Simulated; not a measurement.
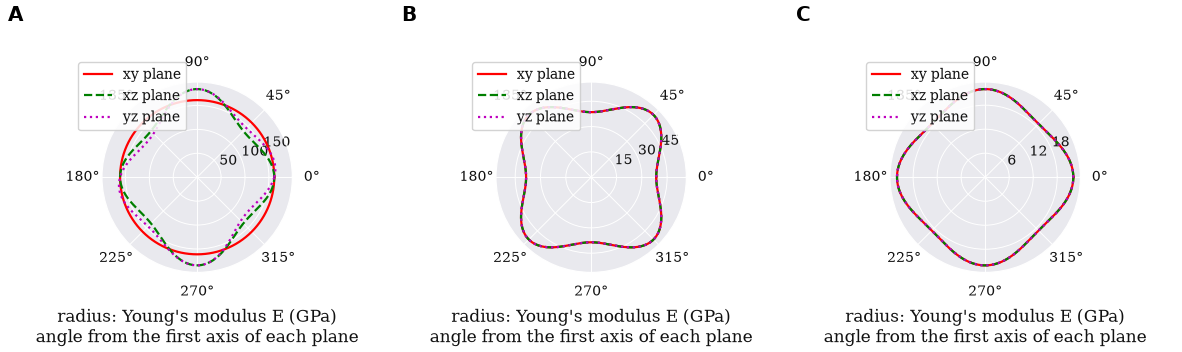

Each panel shows the Young's modulus as a function of direction in the xy, xz and yz planes for one of these solids: AgCl, Fm-3m (No. 225), 22.1 Å³/atom, ions relaxed; LiCl, Fm-3m (No. 225), 17.1 Å³/atom, ions relaxed; Si, R-3m (No. 166), 20.4 Å³/atom, ions relaxed.

Method: elastic stress-strain coefficients at zero temperature from small strains of the given cell, Voigt order xx yy zz yz xz xy, Cartesian axes of the cell vectors; plane waves with PAW datasets, Γ-centred k mesh. Level: PBE, no spin polarisation.

Match the panels to the solids.

A is Si (E along x, y, z: 161, 161, 184 GPa); B is LiCl (E along x, y, z: 38.5, 38.5, 38.5 GPa); C is AgCl (E along x, y, z: 22, 22, 22 GPa).

For Si, limits of the calculation: a crossing between the sampled k points may be missed.

Time and hardware: 3 timed runs behind this (PBE elastic-constant; inputs of 2 to 8 atoms) needed 6.7 s to 11 min of wall time each, on one thread of AMD EPYC 9R45 (Zen 5) or Arm Neoverse V1. The hosts were shared, so the times are rough. The program was a development build.
